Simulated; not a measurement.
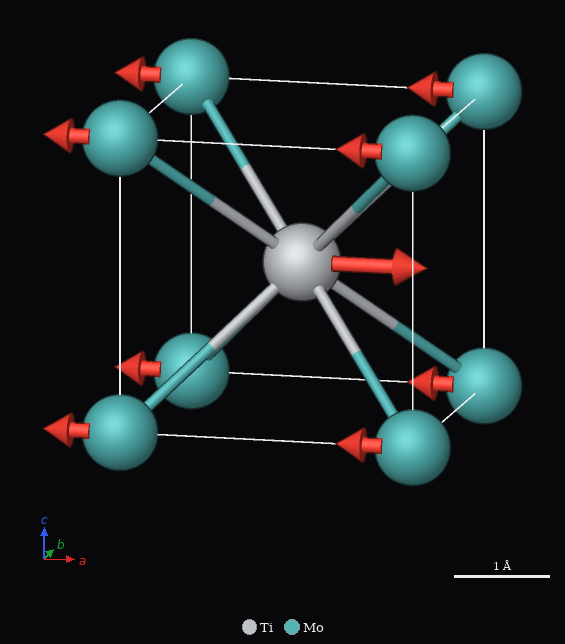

The lowest optical mode of a crystal of TiMo (a generated structure), space group Pm-3m (No. 221), at the zone centre. The red arrows are the displacements of the atoms (eigenvector over the root of the mass), of arbitrary overall length and sign. The picture is a ball-and-stick view of the cell of the calculation, seen slightly off an axis.

All numbers below come from DFT PBE, scalar-relativistic, plane waves, PAW.

Input
```yaml
crystal:
  lattice:
    - [3.1699979193, 0.0, 0.0]
    - [0.0, 3.1699979193, 0.0]
    - [0.0, 0.0, 3.1699979193]
  atoms:
    - { symbol: Ti, position: [0.5, 0.5, 0.5] }
    - { symbol: Mo, position: [0.0, 0.0, 0.0] }
basis:
  ecutwfc: 420
kpoints:
  mp_grid: { grid: [20, 20, 20] }
hamiltonian:
  xc: pbe
scf:
  occupations: { method: fermi_dirac, width: 0.15 }
output:
  eigenvalues: true
phonons:
  method: dfpt
  eigenvectors: true
```

Launched with:
```bash
dft run input.yaml --threads 1 --pin off --max-ram 2560MiB --backend cpu --events-out ev --progress --plain --runs-dir out
```

The frequencies depend somewhat on the k-mesh and the smearing.

### Is the structure stable against all modes at this point?

Yes: this softest mode has a real frequency, and so have all others here. That speaks for this wave vector alone: the rest of the zone wasn't checked in this run. This is the T₁u mode (triply degenerate; one member of the set is drawn) at 243 cm⁻¹, the only optical level, infrared-active by symmetry. The Ti sublattice moves against the Mo sublattice, along a; the kinetic energy is shared as Ti 67 %, Mo 33 %. The crystal is a metal, so free carriers screen the infrared response.

Timing: the PBE phonon run behind this took 90 s (wall time) on one thread of Intel Xeon at 2.7 GHz, with a peak memory of 1.4 GiB. The host was shared with other jobs. The program was a development build.
